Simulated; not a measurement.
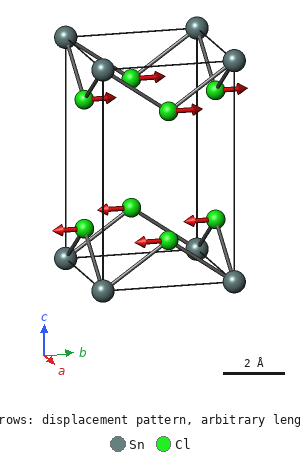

The lowest optical mode of a crystal of SnCl4 (a generated structure), space group P4/mmm (No. 123), at the zone centre. Displacements are drawn as red arrows; their common scale and sign are arbitrary. A ball-and-stick model of the cell of the calculation, seen slightly off an axis.

Level of theory: DFT PBE, scalar-relativistic, plane waves, PAW. Set-up: plane-wave cutoff 420 eV; k-point mesh 8 × 8 × 6; occupations fermi dirac; smearing width 0.15 eV; no spin polarisation.

The frequencies depend somewhat on the k-mesh and the smearing.

Q: Is this crystal at a minimum with respect to the drawn distortion?

A: No. This is the E_g mode (doubly degenerate; one member of the set is drawn) at 97i cm⁻¹, the lowest optical level, Raman-active by symmetry. The Sn atoms stay at rest; all motion is along b; atoms of one kind move against one another, with no net shift of their sublattice; it stretches the shortest Cl–Sn bonds (2.74 Å). The frequency is imaginary, so the structure is unstable against this distortion. Freezing in the drawn pattern lowers the space group from P4/mmm to P2/m (No. 10). In all, 3 levels are unstable: E_g 97i cm⁻¹, E_u 38i cm⁻¹, B₂u 25i cm⁻¹.

Time and hardware: the PBE phonon run behind this took 7.6 min of wall time on one thread of Intel Xeon Platinum 8488C (Sapphire Rapids), with a peak memory of 1.3 GiB. Command: `dft run input.yaml --threads 1 --pin off --max-ram 2048MiB --backend cpu --events-out ev --progress --plain --runs-dir out`. The host was shared, and the program was a development build.
